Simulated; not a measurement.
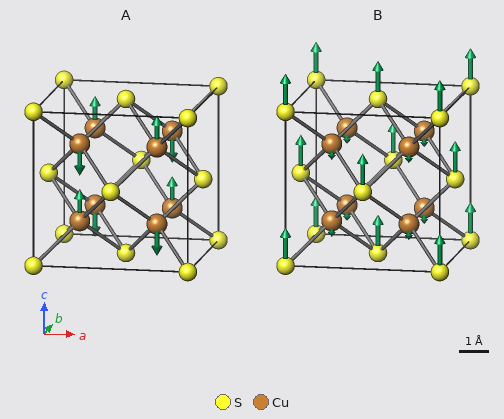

Modes of solid Cu₂S (a generated structure) at a fixed volume, space group Fm-3m (No. 225), at the zone centre (one member of each degenerate set). The green arrows give the relative displacements of the atoms. The picture is a ball-and-stick view of the conventional cell (4 times the calculation's cell), seen slightly off an axis. Lengths and directions refer to the drawn axes.

The calculation used DFT PBE, scalar-relativistic, plane waves, PAW.

The frequencies depend somewhat on the k-mesh and the smearing.

> Give the symmetry species and the selection rules of each.

A is T₂g, Raman-active by symmetry (106 cm⁻¹). B is T₁u, infrared-active by symmetry (15 cm⁻¹). The crystal has a centre of inversion, so no mode is both. In a metal the free carriers screen the infrared response.

Timing: the PBE phonon run behind this needed 4.5 min (wall time) on one thread of Arm Neoverse N1, with a peak memory of 0.93 GiB. The host was shared, and the program was a development build.
